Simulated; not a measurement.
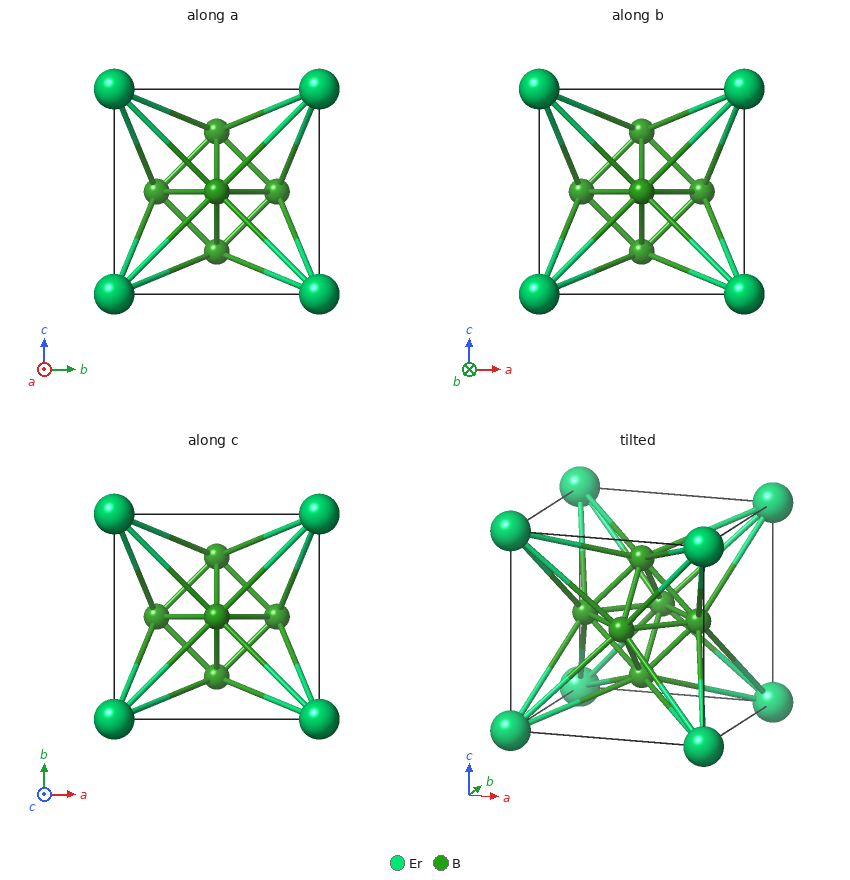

A ball-and-stick rendering, viewed along the a axis, along the b axis, along the c axis and slightly off an axis. Lines trace the edges of the conventional unit cell.

Lattice parameters: a = 3.964 Å, b = 3.964 Å, c = 3.964 Å, α = 90.00°, β = 90.00°, γ = 90.00°.

Express the structure as a table of Wyckoff sites, with free fractional coordinates to two decimals.

Answer. Space group Pm-3m (No. 221).
```tsv
atom	site	x	y	z
Er	1a	0.00	0.00	0.00
B	6f	0.79	0.50	0.50
```

Shown is a generated cell, made by putting these elements into a known structure type (the compound may or may not exist in this form), as it stood before any relaxation. It went into a calculation with the program.

At this level of theory the cell isn't at rest (compressed, at 27 GPa and force components up to 3.0 eV/Å), so its distances can differ from those at equilibrium, the more so the softer the solid.

Run time: the run behind this (7 atoms in its input) took 35 s of wall time on one thread (processor not recorded). The program was a development build.
